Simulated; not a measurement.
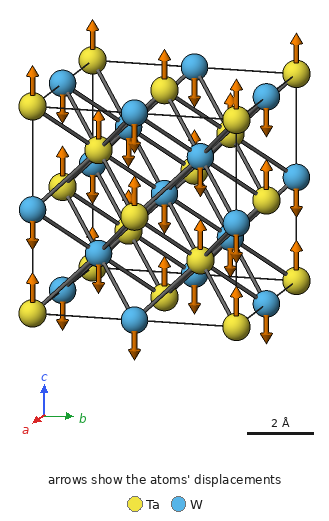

One vibrational mode of crystalline TaW (a generated structure) at the zone centre. The orange arrows give the relative displacements of the atoms. A ball-and-stick model of the conventional cell (4 times the calculation's cell), seen slightly off an axis. Lengths and directions refer to the drawn axes.

Method: DFT PBE, scalar-relativistic, plane waves, PAW.

Input
```yaml
crystal:
  lattice:
    - [0.0, 3.2416211746, 3.2416211746]
    - [3.2416211746, 0.0, 3.2416211746]
    - [3.2416211746, 3.2416211746, 0.0]
  atoms:
    - { symbol: Ta, position: [0.0, 0.0, 0.0] }
    - { symbol: Ta, position: [0.25, 0.25, 0.25] }
    - { symbol: W, position: [0.5, 0.5, 0.5] }
    - { symbol: W, position: [0.75, 0.75, 0.75] }
basis:
  ecutwfc: 420
kpoints:
  mp_grid: { grid: [12, 12, 12] }
hamiltonian:
  xc: pbe
scf:
  occupations: { method: fermi_dirac, width: 0.15 }
output:
  eigenvalues: true
phonons:
  method: dfpt
  eigenvectors: true
  qmesh: [2, 2, 2]
  temperatures: { t_max: 1000, t_step: 100 }
  qpath:
    path:
      - [[0.0, 0.0, 0.0], [0.5, 0.0, 0.5], [0.625, 0.25, 0.625]]
      - [[0.375, 0.375, 0.75], [0.0, 0.0, 0.0], [0.5, 0.5, 0.5], [0.5, 0.25, 0.75], [0.5, 0.0, 0.5]]
    npoints: 8
```

Command:
```bash
dft run input.yaml --threads 1 --pin off --max-ram 2560MiB --backend cpu --events-out ev --progress --plain --runs-dir out
```

The frequencies depend somewhat on the k-mesh and the smearing.

Q: What mode is this, and where does it lie in the spectrum?

A: This is the T₁u mode (triply degenerate; one member of the set is drawn) at 163 cm⁻¹, optical level 2 of 3, counted from below, infrared-active by symmetry. The Ta sublattice moves against the W sublattice, along c; the kinetic energy is shared as Ta 50 %, W 50 %. In this calculation the crystal has no gap, so free carriers would screen its infrared response.

Run time: a run of the PBE phonon calculation behind this took 15 min (wall time) on one thread of Arm Neoverse V2, with a peak memory of 1.9 GiB. The host was shared, so the time is rough. The program was a development build.
